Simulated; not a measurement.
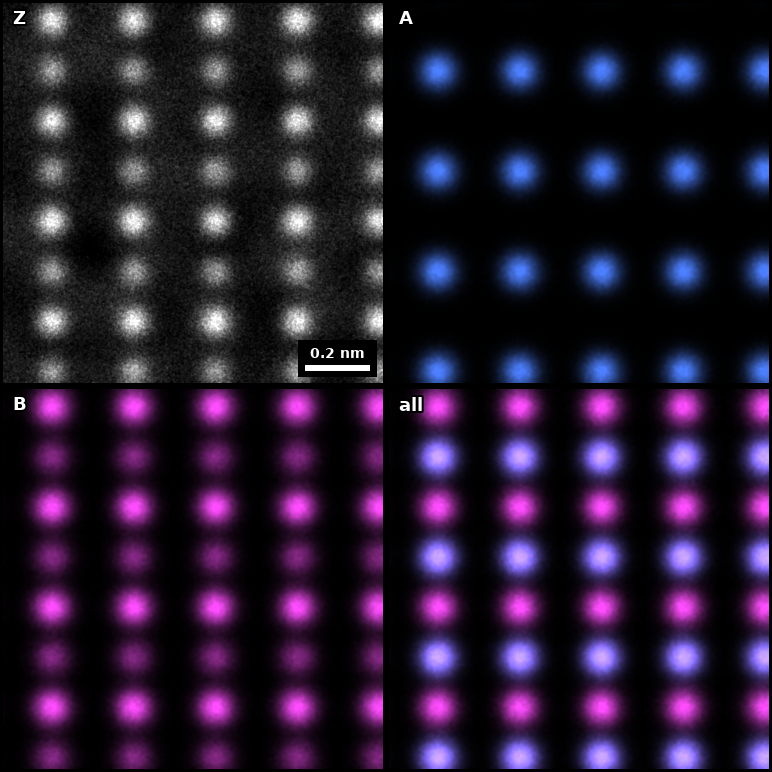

ScIn3 (Pm-3m, No. 221) along [211]. Panel Z: The image is simulated as a sum over atoms of Z^1.8, blurred by a 0.73 Å probe (no channelling). The probe carries 25 % of its weight in a tail 2.5 times as wide. Shot noise and the speckle of an amorphous layer were added. The other panels are simulated element maps (the number of atoms of one element along the beam, blurred by 0.9 Å, with counting noise; each on its own scale, no channelling); the last overlays them. Atomic positions: the input geometry of a calculation.

```
Sc In
1.0
     4.47482    0.00000    0.00000
     0.00000    4.47482    0.00000
     0.00000    0.00000    4.47482
Sc In
1 3
Direct
  0.00000 0.00000 0.00000
  0.00000 0.50000 0.50000
  0.50000 0.50000 0.00000
  0.50000 0.00000 0.50000
```

Q: Which element does each lettered map show?

A: Sc, B: In. The projected cell (2.58 × 3.16 Å, 90°) holds 2 columns: 1 of In + Sc and 1 of In. Columns shared by several elements: In + Sc.

Time and hardware: the PBEsol single point behind this (4 atoms in its input) took 2.7 s (wall time) on 4 threads (processor not recorded). Command: `dft run input.yaml --threads 4 --pin off --max-ram 4096MiB --backend cpu --events-out ev --progress --plain --runs-dir out`. The program was a development build.
